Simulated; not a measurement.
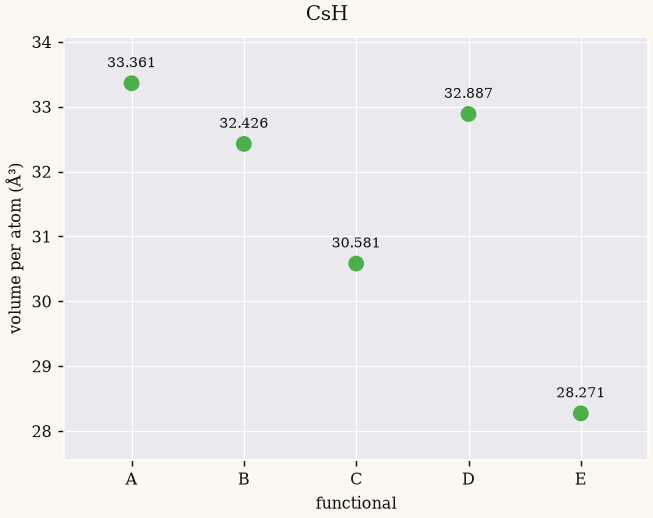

Plotted: volume per atom by functional for CsH. The labels are replaced by letters. In alphabetical order the cases are: HSE06; LDA; PBE; PBEsol; r2SCAN.

Calculation: relaxed lattice of one prototype by several density functionals, zero stress, symmetry kept, spin-unpolarised plane waves.

prototype NiAs; atoms in cell 4; periodic directions 3.

Question: Which letter stands for which functional?

Answer: A: PBE (33.4 Å³); B: r2SCAN (32.4 Å³); C: PBEsol (30.6 Å³); D: HSE06 (32.9 Å³); E: LDA (28.3 Å³).

Run times: 5 timed runs behind this (inputs of 4 atoms) took 6.1 to 91 s of wall time each (median 9.2 s), on 2 threads of Arm Neoverse V2. The hosts were shared with other jobs. The program was a development build.
